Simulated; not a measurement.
**A series of single points on LaZn**

System: LaZn (Pm, 2 atoms in the cell).
Method: DFT PBE, scalar-relativistic, plane waves, PAW, no spin polarisation.

The 5 runs differ only in the geometry, by a shift of atoms along one path in a fixed cell. The shift s is measured from run 3: Zn2 moves along the Cartesian direction (0.00, 1.00, 0.00), and La1 with it in fixed proportion. The structure was built on a prototype by a generator; it need not be a known phase.

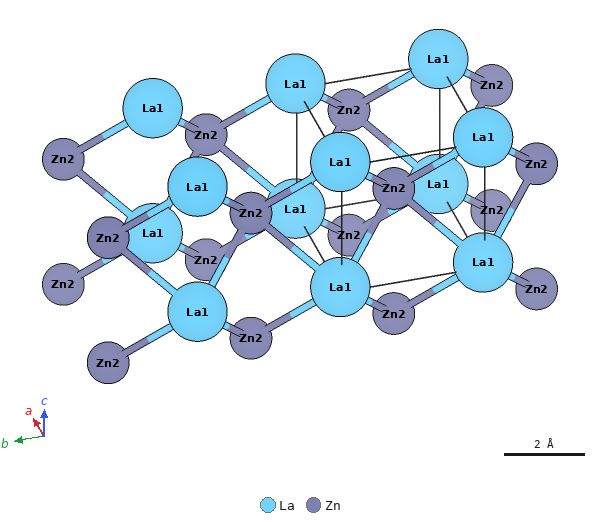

Figure 1. The structure of run 3 (ball-and-stick view of the cell of the calculation, set on other vectors, repeated 2 × 2 × 1, seen at an oblique angle; bonded neighbours outside the cell are drawn too; atoms are numbered from 1 in the order of the input).

### Input of run 3
```yaml
crystal:
  lattice:
    - [3.7624591579, 0.0, 0.0]
    - [0.0, 3.7624591579, 0.0]
    - [0.0, 0.0, 3.7624591579]
  atoms:
    - { symbol: La, position: [0.0322755372, 0.0193653223, 0.0] }
    - { symbol: Zn, position: [0.4314278271, 0.4588566962, 0.5] }
basis:
  ecutwfc: 420
kpoints:
  mp_grid: { grid: [12, 12, 12] }
hamiltonian:
  xc: pbe
scf:
  occupations: { method: gaussian, width: 0.15 }
output:
  forces: true
  stress: true
  eigenvalues: true
```

Command:
```bash
dft run input.yaml --threads 2 --pin off --max-ram 5120MiB --backend cpu --events-out ev --progress --plain --runs-dir out
```

Run 2 differs from it as follows:
```diff
-    - { symbol: La, position: [0.0322755372, 0.0193653223, 0.0] }
-    - { symbol: Zn, position: [0.4314278271, 0.4588566962, 0.5] }
+    - { symbol: La, position: [0.0322755372, 0.0258204298, 0.0] }
+    - { symbol: Zn, position: [0.4314278271, 0.4451422617, 0.5] }
```

### Results, with one run withheld

```csv
run,shift s of Zn2 (Å),"free energy per atom, from the lowest run given (meV)",pressure (GPa),force along the path (eV/Å)
1,−0.1032,103.39,3.29,1.653
2,−0.0516,?,?,?
3,0.0000,36.38,2.19,0.954
4,0.1032,3.99,1.63,0.310
5,0.1548,0.00,1.56,0.000
```

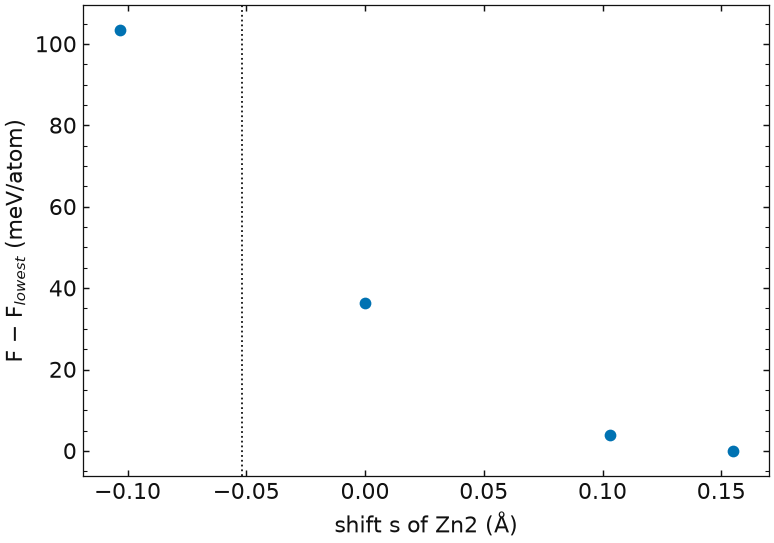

Figure 2. Free energy per atom of the runs given; the dotted line marks run 2.

Fit the runs given and predict run 2.

A quadratic polynomial in the coordinate, fitted to the 4 runs given, misses them by at most 0.23 meV per atom. With x = s − 0.0387, it reads F = 20.256 − 358.86 x + 1597.4 x² (meV per atom). At run 2 it gives 65.69 meV per atom, and the run itself gives 65.37. The slope of the fit gives a force −dF/ds of 1.295 eV/Å along the path (summed over the atoms that move), and the printed forces give 1.296 eV/Å. The fit has its minimum at s = 0.1510 Å.

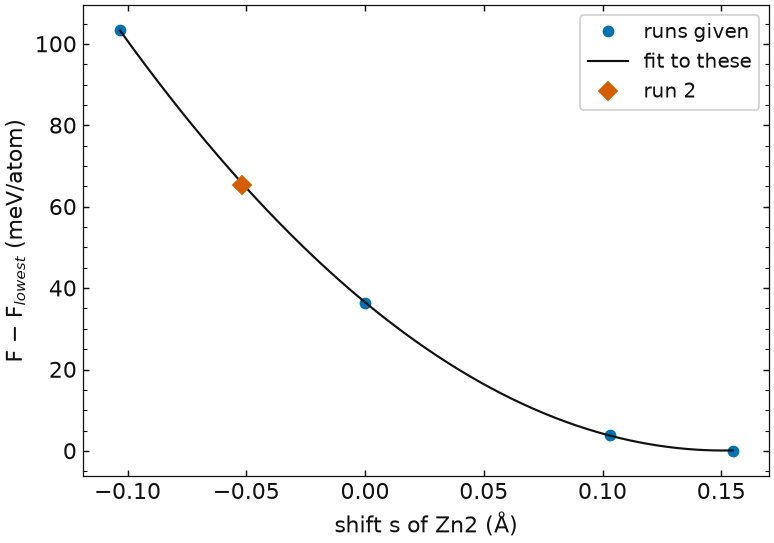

Figure 3. The fit and the withheld run.

### Output, shortened to warnings, some set-up lines, iterations and results (run 2)
```
Basis set: ecut = 420 eV, 1021 PW (Γ), exchange–correlation on 54×54×54 points (8 copies of the dense FFT grid, shifted against one another)
Symmetry: 2 space group operations
k-points: 518 of 1728 (time reversal used)
Initial density: superposition of atomic densities (neutral atoms: chi_scale 0, normalization atom), corrected by the library's trained network
[...]
SCF iter   1: F=—  HF=-9569.484233 eV  |F-HF|=—  |Δ(HF+E_count)|=         —  Δρ=1.42e-3  dr2=5.74e-4  ethr=1.77e-3  ⟨swp⟩=4.6  Hψ=36699  notcnv=0
SCF iter   2: F=—  HF=-9569.483403 eV  |F-HF|=—  |Δ(HF+E_count)|=   8.29e-4  Δρ=9.45e-4  dr2=3.12e-4  ethr=2.50e-6  ⟨swp⟩=2.2  Hψ=17919  notcnv=0
SCF iter   3: F=—  HF=-9569.483604 eV  |F-HF|=—  |Δ(HF+E_count)|=   2.01e-4  Δρ=8.33e-4  dr2=2.02e-4  ethr=1.36e-6  ⟨swp⟩=2.0  Hψ=12578  notcnv=0
SCF iter   4: F=—  HF=-9569.483508 eV  |F-HF|=—  |Δ(HF+E_count)|=   9.53e-5  Δρ=2.03e-4  dr2=1.51e-5  ethr=8.78e-7  ⟨swp⟩=2.0  Hψ=10878  notcnv=0
SCF iter   5: F=—  HF=-9569.483516 eV  |F-HF|=—  |Δ(HF+E_count)|=   7.77e-6  Δρ=9.53e-5  dr2=4.05e-6  ethr=6.56e-8  ⟨swp⟩=2.0  Hψ=11535  notcnv=0
SCF iter   6: F=-9569.483516 eV  HF=-9569.483516 eV  |F-HF|=3.03e-8  |Δ(HF+E_count)|=   4.05e-7  Δρ=1.62e-5  dr2=9.17e-8  ethr=4.35e-10  ⟨swp⟩=4.2  Hψ=39230  notcnv=0
SCF 1 converged in 6 iterations: F = -9569.483516 eV  dr2 = 9.17e-8
SCF converged after 6 iterations
Free energy (F): -9569.483516 eV
Harris-Foulkes:  -9569.483516 eV  (|F-HF|=3.03e-8)
Internal energy: -9569.463697 eV  (E = F + TS)
E sigma→0 (E₀):  -9569.473606 eV
Entropy (-TS):   -0.019819 eV (-9.910 meV/atom)
Fermi energy:    10.566709 eV
--- Per-component energies (eV) ---
  E_band       = -1.064912
  E_kinetic    = 324.112885
  E_local      = -2132.792149  (includes V_loc(G=0)·N_el)
  E_nonlocal   = 703.681976
  E_hartree    = 877.910358
  E_xc         = -277.412423
  E_vxc        = -200.504222  (∫ρ·V_xc dr)
  E_paw        = -7238.830024  (= ΣΔE_a)
  E_vpaw       = -451.388170  (= ΣTr[D̂ρ^β])
  E_aug_tail   = -0.000374  (compensation charges beyond the density's cutoff)
  E_ewald      = -1826.133947
  E_smearing   = -0.019819  (= −TS)
  E_closure    = 0.000000  (closes the sum)
  Σ components = -9569.483516   (vs F -9569.483516, Δ=0.00e0)
--- Forces (eV/Å), atoms counted from 1 ---
  atom   1  La    -1.03440502    -0.88135995     0.00000000
  atom   2  Zn     1.03449542     0.88143803     0.00000000
  max |Σ_I F_I| component: 9.04e-5 eV/Å
--- Stress (GPa, compression-positive) ---
        2.197049       2.891493       0.000000
        2.891493       2.513192       0.000000
        0.000000       0.000000       3.299053
  P = ⅓ Tr σ = 2.6698 GPa (26.698 kbar)
```

Time and hardware: 5 timed runs behind this (PBE single point; inputs of 2 atoms) needed 8.6 to 24 s of wall time each (median 21 s), on 2 threads of Arm Neoverse V1. The hosts were shared, and the program was a development build.
